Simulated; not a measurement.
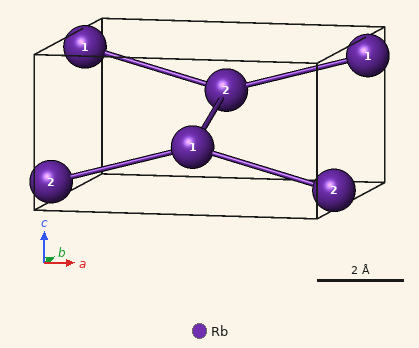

*The input geometry (ball-and-stick view of the cell 2 times as large as that of the calculation, set on its symmetry axes, seen slightly off an axis; atoms are numbered from 1 in the order of the input). An atom can appear more than once, as a periodic image.*

**Run report: Rb, band-structure calculation**

System: Rb (I4₁/amd, 2 atoms in the cell).
Method: DFT, PBE, PAW with the program's default frozen-core files, scalar-relativistic, no spin polarisation.

It belongs to a series of runs on one base structure; here: volume scaled by 0.45, PAW files. Figures and captions count atoms from 1; the log counts them from 0 in places.

### Input
```yaml
crystal:
  lattice:
    - [-3.4127348602, 3.4127348602, 1.8407190564]
    - [3.4127348602, -3.4127348602, 1.8407190564]
    - [3.4127348602, 3.4127348602, -1.8407190564]
  atoms:
    - { symbol: Rb, position: [-0.375, -0.125, -0.25] }
    - { symbol: Rb, position: [0.375, 0.125, 0.25] }
kpoints:
  mp_grid: { grid: [9, 9, 9] }
  band_path:
    path:
      - [0.0, 0.0, 0.0]
      - [0.0, 0.0, 0.5]
      - [-0.5, 0.5, 0.5]
      - [0.0, 0.0, 0.0]
      - [0.3227293872, 0.3227293872, -0.3227293872]
      - [-0.3227293872, 0.6772706128, 0.3227293872]
      - [-0.5, 0.5, 0.5]
      - [0.0, 0.0, 0.5]
      - [0.25, 0.25, 0.25]
    npoints: 8
scf:
  occupations: { method: fermi_dirac, width: 0.08 }
hamiltonian:
  xc: pbe
  pseudopotentials: { kind: paw }
output:
  forces: true
  stress: true
  eigenvalues: true
  populations: true
  dos: { projected: true, de: 0.2, e_range: [-14, 8] }
  write_density: true
  write_potential: true
  elf: true
  volumetric_format: npy
```

Launched with:
```bash
dft run input.yaml --threads 1 --pin off --max-ram 2048MiB --backend cpu --events-out ev --progress --plain --runs-dir out
```

### Log
```
Engine: dft, aarch64-unknown-linux-gnu
Pseudopotentials: kind: paw
Pseudopotential: Rb, paw, valence charge 9, recommended cutoff 420 eV (normal), Rb.paw
Functional definition: PBE
  parameter kappa = 0.804
  parameter beta = 0.06672455060314922
  exchange = pbe_x(kappa = kappa, mu = beta*pi^2/3)
  correlation = pbe_c(beta = beta)
Crystal: 2 atoms, lattice volume = 85.754 Å³
Basis set: ecut = 420 eV, 1707 PW (Γ), exchange–correlation on 72×72×72 points (8 copies of the dense FFT grid, shifted against one another)
Bands: 13, of which v1, the nominal top of the filled ones, is band 9 counted from 1 (8 counted from 0)
Symmetry: 16 space group operations
Space group: I41/amd (ITA 141), of the structure as read, at distance tolerance 4.4e-5 Å
k-points: 75 of 729
Non-local potential: Rb, projectors of the file, l = 0: 3, l = 1: 2, l = 2: 2
PAW form: soft (Blöchl's): semilocal exchange-correlation on the pseudo side does not see the compensation charge
PAW one-centre angular grid: Rb, 110 points (default); XC on 64 Gauss nodes
Initial density: superposition of atomic densities (neutral atoms: chi_scale 0, normalization atom), corrected by the library's trained network
Initial wavefunctions: pseudopotential atomic-orbital guess
Functional: x = pbe(κ = 0.804, μ = 0.2195149727645171), c = pbe(β = 0.06672455060314922)
SCF iter   1: F=—  HF=-6533.161300 eV  |F-HF|=—  |Δ(HF+E_count)|=         —  Δρ=1.33e-3  dr2=1.84e-3  ethr=1.77e-3  ⟨swp⟩=6.1  Hψ=6442  notcnv=0
preconditioner: auto → Kerker (q_TF=auto, 2.103 Å⁻¹)  [metal: Δε(μ)=0.021 eV  Ē_g=13.205 eV  σ=0.080 eV  W_gap=0.07  n_scr=16 (ndim 8)  ℏωp=15.0 eV  f_vac=0.000  D(μ)=2.92/eV (n_scr^D=16)]
SCF iter   2: F=—  HF=-6533.161883 eV  |F-HF|=—  |Δ(HF+E_count)|=   5.83e-4  Δρ=7.62e-4  dr2=8.18e-4  ethr=1.02e-5  ⟨swp⟩=2.1  Hψ=2083  notcnv=0
SCF iter   3: F=—  HF=-6533.162030 eV  |F-HF|=—  |Δ(HF+E_count)|=   1.47e-4  Δρ=3.45e-4  dr2=1.79e-4  ethr=4.54e-6  ⟨swp⟩=1.0  Hψ=977  notcnv=0
SCF iter   4: F=—  HF=-6533.162051 eV  |F-HF|=—  |Δ(HF+E_count)|=   2.11e-5  Δρ=1.02e-4  dr2=6.52e-6  ethr=9.95e-7  ⟨swp⟩=1.2  Hψ=1018  notcnv=0
SCF iter   5: F=—  HF=-6533.162051 eV  |F-HF|=—  |Δ(HF+E_count)|=   3.05e-8  Δρ=1.86e-5  dr2=2.96e-7  ethr=3.62e-8  ⟨swp⟩=2.5  Hψ=1595  notcnv=0
SCF iter   6: F=-6533.162051 eV  HF=-6533.162051 eV  |F-HF|=5.17e-9  |Δ(HF+E_count)|=   3.82e-7  Δρ=3.88e-6  dr2=1.44e-8  ethr=5.56e-10  ⟨swp⟩=10.3  Hψ=8085  notcnv=0
SCF 1 converged in 6 iterations: F = -6533.162051 eV  dr2 = 1.44e-8
  greatest PAW one-centre occupation: 0.976 electrons in one spin orbital (limit 2), on the Rb atom at site 1 (counted from 0), in its partial waves of l = 0
```

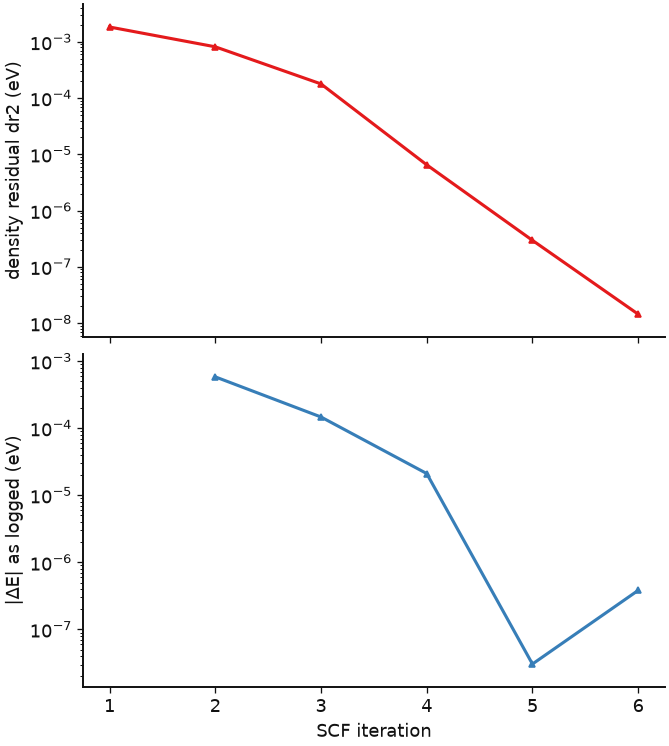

*Convergence of the self-consistent field: density residual dr2 and size of the energy change against the SCF iteration.*

The residual falls at every step.

```
NSCF: frozen V_eff on 65 k-points
SCF converged after 6 iterations
Free energy (F): -6533.162051 eV
Harris-Foulkes:  -6533.162051 eV  (|F-HF|=5.17e-9)
Internal energy: -6533.101150 eV  (E = F + TS)
E sigma→0 (E₀):  -6533.131601 eV
Entropy (-TS):   -0.060901 eV (-30.451 meV/atom)
Fermi energy:    6.624456 eV
--- Per-component energies (eV) ---
  E_band       = -157.082393
  E_kinetic    = 387.496073
  E_local      = -1093.377096  (includes V_loc(G=0)·N_el)
  E_nonlocal   = 348.882567
  E_hartree    = 274.294452
  E_xc         = -261.589879
  E_vxc        = -274.517663  (∫ρ·V_xc dr)
  E_paw        = -5236.327101  (= ΣΔE_a)
  E_vpaw       = -74.155280  (= ΣTr[D̂ρ^β])
  E_aug_tail   = -0.000002  (compensation charges beyond the density's cutoff)
  E_ewald      = -952.480165
  E_smearing   = -0.060901  (= −TS)
  E_closure    = 0.000000  (closes the sum)
  Σ components = -6533.162051   (vs F -6533.162051, Δ=0.00e0)
--- Forces (eV/Å), atoms counted from 1 ---
  atom   1  Rb    -0.00000000     0.00000000     0.00000000
  atom   2  Rb     0.00000000    -0.00000000     0.00000000
  max |Σ_I F_I| component: 3.47e-18 eV/Å
--- Stress (GPa, compression-positive) ---
        7.883025       0.000000      -0.000000
        0.000000       7.883025      -0.000000
        0.000000      -0.000000       7.897682
  P = ⅓ Tr σ = 7.8879 GPa (78.879 kbar)
--- Band table (eV; the first three rows and the last of 75) ---
  k-point 0: bands = ["-22.5646", "-22.3398", "-7.0513", "-7.0513", "-6.2011", "-6.1929", "-6.1411", "-6.1411", "3.7285", "6.2379", "8.5770", "9.0237", "9.7482"]
  k-point 1: bands = ["-22.5577", "-22.3465", "-7.0343", "-7.0288", "-6.2414", "-6.1908", "-6.1819", "-6.1308", "3.8627", "6.3203", "8.4595", "9.0720", "9.6396"]
  k-point 2: bands = ["-22.5381", "-22.3659", "-6.9821", "-6.9634", "-6.3315", "-6.2933", "-6.1846", "-6.1262", "4.2450", "6.4981", "8.2418", "9.2217", "9.4076"]
  k-point 74: bands = ["-22.4526", "-22.4458", "-7.2718", "-7.2489", "-6.2145", "-6.2053", "-6.0473", "-6.0248", "6.4227", "6.6766", "7.8366", "8.0523", "9.8902"]
--- Löwdin populations: 2 sites ---
  site symbol       q [e]
     0     Rb      8.8689
     1     Rb      8.8689
  spilling = 0.014565 (of n_electrons = 18.000000)
```

### File dos.tsv
```
# E-E_F[eV]	g_bin_mean(E)[states/eV]	N(E)
# format = dft-dos/2
# fermi_ev = 6.624456
# fermi_mp_grid = 9 9 9
# fermi_mp_shift = 0 0 0
# tetrahedron_fermi_ev = 6.629130
# g_bin_mean(E): the states in a bin one row spacing wide, centred on E, divided by that spacing. States that the method places at a single energy (under output.dos.method: tetrahedron, those of a tetrahedron whose four corners have one energy) are counted whole in the row whose bin holds that energy (on the edge of two bins, in the lower row). The sum of g_bin_mean over a run of rows, times the row spacing, is the number of states from half a spacing under the first of them to half a spacing over the last (a plain sum, not the trapezoid rule).
-14.000000	0.000000e0	4.000000e0
-13.800000	5.628376e0	4.151514e0
-13.600000	1.244761e1	6.356677e0
-13.400000	8.240442e0	8.573391e0
-13.200000	8.241635e0	1.004586e1
-13.000000	8.837721e0	1.164296e1
-12.800000	1.517686e1	1.402210e1
-12.600000	1.427361e0	1.600000e1
-12.400000	0.000000e0	1.600000e1
-12.200000	0.000000e0	1.600000e1
-12.000000	0.000000e0	1.600000e1
-11.800000	0.000000e0	1.600000e1
-11.600000	0.000000e0	1.600000e1
-11.400000	0.000000e0	1.600000e1
-11.200000	0.000000e0	1.600000e1
-11.000000	0.000000e0	1.600000e1
-10.800000	0.000000e0	1.600000e1
-10.600000	0.000000e0	1.600000e1
-10.400000	0.000000e0	1.600000e1
-10.200000	0.000000e0	1.600000e1
-10.000000	0.000000e0	1.600000e1
-9.800000	0.000000e0	1.600000e1
-9.600000	0.000000e0	1.600000e1
-9.400000	0.000000e0	1.600000e1
-9.200000	0.000000e0	1.600000e1
-9.000000	0.000000e0	1.600000e1
-8.800000	0.000000e0	1.600000e1
-8.600000	0.000000e0	1.600000e1
-8.400000	0.000000e0	1.600000e1
-8.200000	0.000000e0	1.600000e1
-8.000000	0.000000e0	1.600000e1
-7.800000	0.000000e0	1.600000e1
-7.600000	0.000000e0	1.600000e1
-7.400000	0.000000e0	1.600000e1
-7.200000	0.000000e0	1.600000e1
-7.000000	0.000000e0	1.600000e1
-6.800000	0.000000e0	1.600000e1
-6.600000	0.000000e0	1.600000e1
-6.400000	0.000000e0	1.600000e1
-6.200000	0.000000e0	1.600000e1
-6.000000	0.000000e0	1.600000e1
-5.800000	0.000000e0	1.600000e1
-5.600000	0.000000e0	1.600000e1
-5.400000	0.000000e0	1.600000e1
-5.200000	0.000000e0	1.600000e1
-5.000000	0.000000e0	1.600000e1
-4.800000	0.000000e0	1.600000e1
-4.600000	0.000000e0	1.600000e1
-4.400000	0.000000e0	1.600000e1
-4.200000	0.000000e0	1.600000e1
-4.000000	0.000000e0	1.600000e1
-3.800000	0.000000e0	1.600000e1
-3.600000	0.000000e0	1.600000e1
-3.400000	0.000000e0	1.600000e1
-3.200000	0.000000e0	1.600000e1
-3.000000	0.000000e0	1.600000e1
-2.800000	3.867475e-2	1.600096e1
-2.600000	1.362836e-1	1.602013e1
-2.400000	2.004293e-1	1.605348e1
-2.200000	2.529542e-1	1.609890e1
-2.000000	3.135004e-1	1.615551e1
-1.800000	3.729082e-1	1.622416e1
-1.600000	4.351116e-1	1.630488e1
-1.400000	5.039972e-1	1.639849e1
-1.200000	5.886872e-1	1.650709e1
-1.000000	7.155389e-1	1.663785e1
-0.800000	7.854912e-1	1.678898e1
-0.600000	9.479372e-1	1.695346e1
-0.400000	1.207007e0	1.717197e1
-0.200000	1.849186e0	1.745833e1
0.000000	3.198104e0	1.798516e1
0.200000	4.162950e0	1.862248e1
0.400000	3.619977e0	1.963217e1
0.600000	6.179041e-1	1.996339e1
0.800000	3.851901e-1	2.000783e1
1.000000	1.481546e0	2.018714e1
1.200000	2.051663e0	2.056199e1
1.400000	2.433707e0	2.098888e1
1.600000	2.612545e0	2.153580e1
1.800000	2.554287e0	2.202646e1
2.000000	2.640020e0	2.257865e1
2.200000	2.339251e0	2.304540e1
2.400000	2.870820e0	2.355278e1
2.600000	8.199313e-1	2.400333e1
2.800000	1.233620e0	2.408675e1
3.000000	3.624034e0	2.455601e1
3.200000	3.426417e0	2.533333e1
3.400000	1.020320e0	2.581638e1
3.600000	4.339973e-1	2.593713e1
3.800000	1.260069e-1	2.599942e1
4.000000	0.000000e0	2.600000e1
4.200000	0.000000e0	2.600000e1
4.400000	0.000000e0	2.600000e1
4.600000	0.000000e0	2.600000e1
4.800000	0.000000e0	2.600000e1
5.000000	0.000000e0	2.600000e1
5.200000	0.000000e0	2.600000e1
5.400000	0.000000e0	2.600000e1
5.600000	0.000000e0	2.600000e1
5.800000	0.000000e0	2.600000e1
6.000000	0.000000e0	2.600000e1
6.200000	0.000000e0	2.600000e1
6.400000	0.000000e0	2.600000e1
6.600000	0.000000e0	2.600000e1
6.800000	0.000000e0	2.600000e1
7.000000	0.000000e0	2.600000e1
7.200000	0.000000e0	2.600000e1
7.400000	0.000000e0	2.600000e1
7.600000	0.000000e0	2.600000e1
7.800000	0.000000e0	2.600000e1
8.000000	0.000000e0	2.600000e1
```

### File rho_z.tsv
```
# z_ang	rho[e/angstrom^3]
# format = dft-planar-average/11
# lattice	-3.412734860	3.412734860	1.840719056
# lattice	3.412734860	-3.412734860	1.840719056
# lattice	3.412734860	3.412734860	-1.840719056
# sites	2
# site	37	-0.000000000	-1.706367430	-0.460179764
# site	37	0.000000000	1.706367430	0.460179764
0.000000	7.169833e-2
0.143484	7.874520e-2
0.286969	1.005563e-1
0.430453	1.377969e-1
0.573938	1.878071e-1
0.717422	2.421239e-1
0.860907	2.886144e-1
1.004391	3.184496e-1
1.147875	3.317393e-1
1.291360	3.349015e-1
1.434844	3.317393e-1
1.578329	3.184496e-1
1.721813	2.886144e-1
1.865298	2.421239e-1
2.008782	1.878071e-1
2.152266	1.377969e-1
2.295751	1.005563e-1
2.439235	7.874520e-2
2.582720	7.169833e-2
2.726204	7.874520e-2
2.869689	1.005563e-1
3.013173	1.377969e-1
3.156657	1.878071e-1
3.300142	2.421239e-1
3.443626	2.886144e-1
3.587111	3.184496e-1
3.730595	3.317393e-1
3.874080	3.349015e-1
4.017564	3.317393e-1
4.161048	3.184496e-1
4.304533	2.886144e-1
4.448017	2.421239e-1
4.591502	1.878071e-1
4.734986	1.377969e-1
4.878471	1.005563e-1
5.021955	7.874520e-2
```

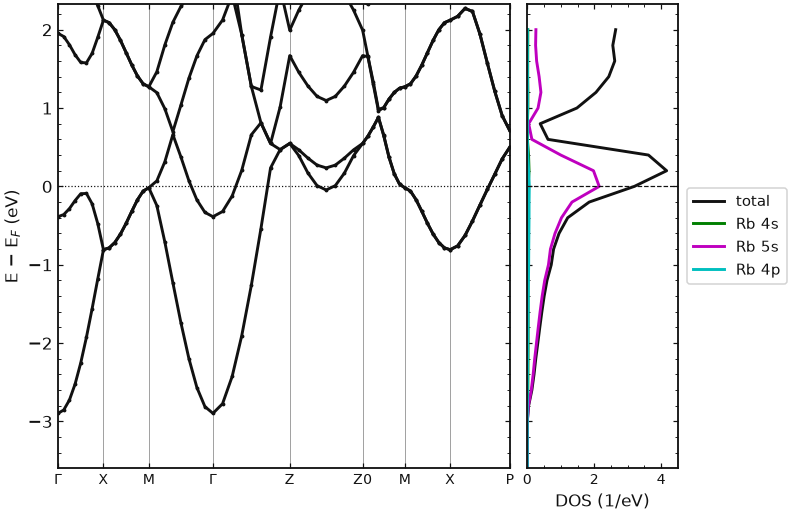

*Band structure along Γ–X–M–Γ–Z–Z0–M–X–P and density of states (projected on Löwdin-orthogonalised atomic shells), with energies from the Fermi level.*

Bands cross the Fermi level: a metal at this level of theory.

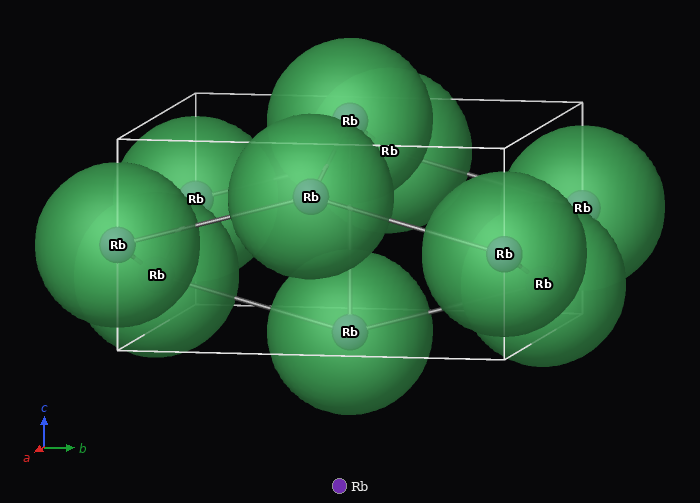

*Isosurface of the valence electron density at 0.1 e/Å³ (green), seen slightly off an axis. Sticks mark near contacts. The outline is the cell set on symmetry axes.*

At this value the density breaks into separate islands; it holds about 85 % of the electrons treated as valence (semicore included). It is pinched off along the Rb–Rb (3.53 Å) and Rb–Rb (3.68 Å) contacts. On the grid the lowest density along these lines, outside the cores, is 0.05 e/Å³ (Rb–Rb, 3.53 Å) and 0.04 e/Å³ (Rb–Rb, 3.68 Å). In a PAW calculation such maps are meaningful between the atoms, not at the nuclei.

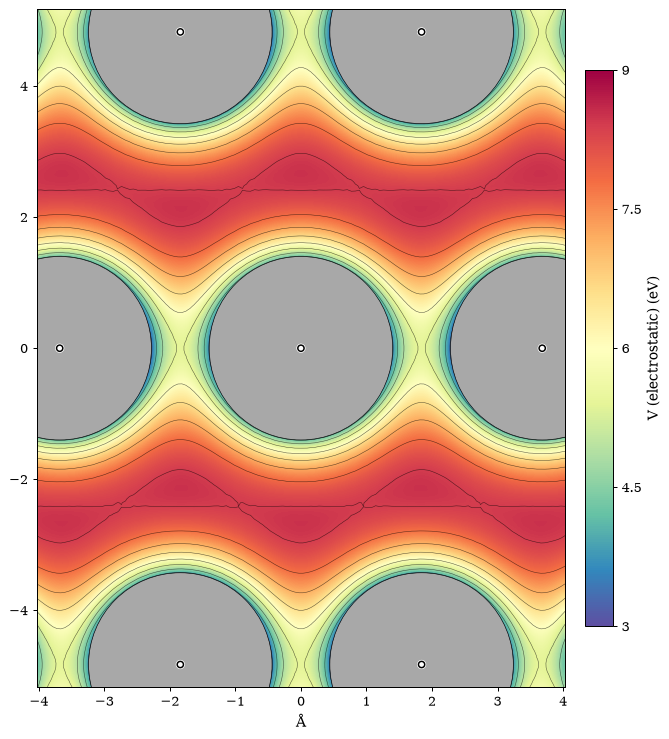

*Electrostatic potential (local pseudopotential plus Hartree) felt by an electron on the (110) plane of the conventional cell. Circles mark the nuclei in the plane (Rb). Grey discs, where drawn, cover atomic cores.*

Outside the cores the potential energy rises away from the atoms and is highest about 2.6 Å from the nearest atoms; outside the discs it spans about 5 eV, and its zero is arbitrary.

### Key numbers

```csv
quantity,value
outcome,converged
space group (tolerance 0.01 Å),I4₁/amd (141)
electrons treated,18
free energy,−6533.1621 eV
Fermi energy,6.624 eV
pressure,7.89 GPa
electronic character,metal
largest force (length of the vector),under 0.001 eV/Å
hardware,"1 thread of Arm Neoverse V1, 112 GiB of memory available, shared host"
wall time,8.8 s
peak memory,0.33 GiB
```

### Remarks

The cell is under a pressure of 7.9 GPa at this level, so it is not at its volume of zero pressure.
